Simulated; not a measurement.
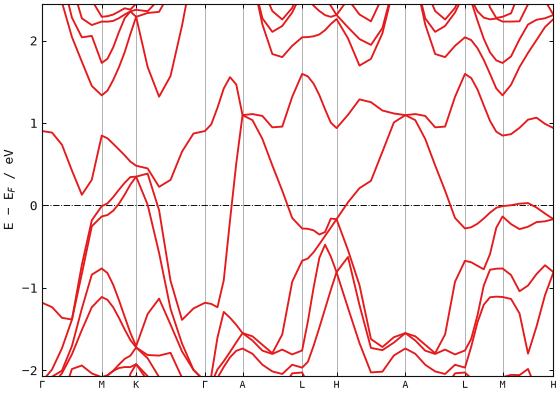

What does this figure show?

Band structure of NbSi₂, space group P6_422, 9 atoms in the cell, a structure borrowed from another compound. Level of theory: DFT with r2SCAN, PAW plane waves, no spin polarisation, 8×8×5 k mesh, 500 eV cutoff, Fermi-Dirac smearing of 0.1 eV. Energies are counted from the Fermi level. The path runs straight from each named point to the next. The path has few k points, so lines between them are rough.

A metal: bands cross the Fermi level along this path. At A the nearest levels lie 1.55 eV below and 1.10 eV above the Fermi level.

The structure was built from a prototype or by substitution, so it need not be a known phase. The cell is at 5 GPa in this functional.

Timing: the run behind this (9 atoms in its input) took 1.8 min on one thread (processor not recorded). The program was a development build.
